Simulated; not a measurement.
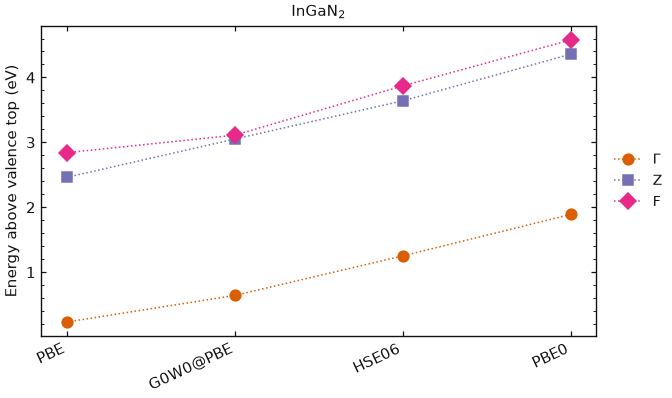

Lowest conduction level at each named k point, counted from the valence-band top at Γ, by several methods on one cell of InGaN$_{2}$ (ordered alloy on zincblende lattice), space group R3m (No. 160), 4 atoms in the primitive cell, relaxed with r2SCAN; a = 3.354 Å, c = 16.571 Å (hexagonal axes). All runs are without spin-orbit coupling and carry no moments. In reduced coordinates of the cell that was run, Z is (0.5, 0.5, 0.5) and F is (0.5, 0.5, 0). The cell is at 5 GPa in PBE.

```csv
method,program,Γ (eV),Z (eV),F (eV)
PBE,unnamed code,0.23,2.46,2.84
G0W0@PBE,unnamed code,0.64,3.05,3.11
HSE06,unnamed code,1.25,3.64,3.87
PBE0,unnamed code,1.89,4.36,4.58
```

**One method is left out: G0W0@PBE0. Predict its row. It was run as: PBE0, built-in PAW set, 6×6×6 k mesh, 420 eV cutoff, fixed occupations, G0W0 with empty bands 295, screening cutoff 180 eV and frequency treatment contour deformation.**

It starts from PBE0, whose row gives 1.89 eV at Γ. G0W0@PBE0 gives 1.66 eV at Γ, 4.14 eV at Z and 4.18 eV at F, which is −0.23 eV from PBE0 at Γ.

**Does G0W0@PBE0 shift these levels rigidly from PBE0?**

The shifts are −0.23 eV at Γ, −0.22 eV at Z and −0.40 eV at F, and at points that aren't plotted −0.32 eV (L): over the named points that both runs hold, a spread of 0.18 eV on a mean of −0.29 eV, so one shift doesn't describe them.

**How do the methods rank at Γ?**

From low to high: PBE 0.23, G0W0@PBE 0.64, HSE06 1.25, G0W0@PBE0 1.66, PBE0 1.89 eV.

Settings. PBE: built-in PAW set, 8×8×8 k mesh, 420 eV cutoff, Fermi-Dirac smearing of 0.02 eV. G0W0@PBE: PBE, built-in PAW set, 6×6×6 k mesh, 420 eV cutoff, fixed occupations, G0W0 with empty bands 122, screening cutoff 100 eV and frequency treatment contour deformation. HSE06: built-in PAW set, 6×6×6 k mesh, 420 eV cutoff, fixed occupations. PBE0: built-in PAW set, 6×6×6 k mesh, 420 eV cutoff, fixed occupations.

These are five of the 10 methods that were run on this cell. The cell was built by a generator and needn't be a form met in nature. HSE06, G0W0@PBE0 and PBE0: the PAW data sets were made with another functional. G0W0@PBE and G0W0@PBE0: the filled d shell of Ga and In makes GW gaps converge slowly, so they lie under their value at the basis limit. G0W0@PBE and G0W0@PBE0: the k mesh is thin for GW. HSE06 and PBE0: the k mesh is thin for exact exchange. LDA, GGA and most meta-GGA functionals understate gaps. G0W0@PBE: the GW screening of so narrow a gap isn't settled on this k mesh. In reduced coordinates of the cell that was run, L is (0.5, 0, 0). The GW runs differ in bands or cutoffs. The GW values are at finite bands, cutoffs and mesh, short of the basis limit.

Run times: 5 timed runs behind this (inputs of 4 atoms) took 4.6 s to 2.8 min of wall time each (median 1.9 min), on 2 threads of AMD EPYC 7R13 (Zen 3) or AMD EPYC 7R43 (Zen 3), plus one NVIDIA H100 GPU for 2 of the runs. Among them: PBE band structure, 4.6 s on 2 threads; PBE0 single point, 2.5 min on 2 threads; HSE06 single point, 2.8 min on 2 threads. Launch command of the longest: `dft run input.yaml --threads 2 --pin off --max-ram 2211MiB --backend cpu --events-out ev --progress --plain --runs-dir out`. The times give a sense of scale, and aren't a controlled comparison. The hosts were shared with other jobs. The program was a development build.
